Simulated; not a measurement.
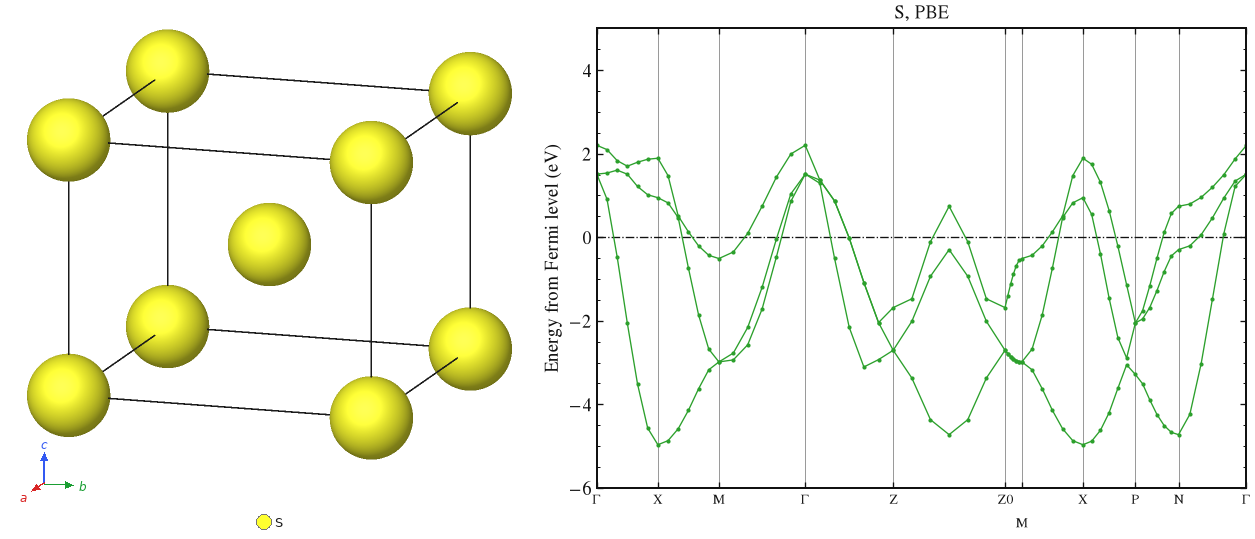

Band structure, beside the structure. Energies are counted from the Fermi level. The path runs straight from each named point to the next. The path has few k points, so lines between them are rough.

System: S, space group I4/mmm (No. 139), 1 atom in the cell, a structure borrowed from another compound.

```xyz
1
Lattice="-1.8834 1.8834 1.5507 1.8834 -1.8834 1.5507 1.8834 1.8834 -1.5507" Properties=species:S:1:pos:R:3 pbc="T T T"
S     0.0000    0.0000    0.0000
```

Level of theory: DFT with PBE, PAW plane waves, no spin polarisation, 14×14×14 k mesh, Methfessel-Paxton smearing of 0.21 eV.

**Metal, semiconductor or insulator?**

A metal: bands cross the Fermi level along this path.

The structure was built from a prototype or by substitution, so it need not be a known phase. The cell is at −13 GPa in this functional.

Timing: the run behind this took 9 s on one thread (processor not recorded). The program was a development build.
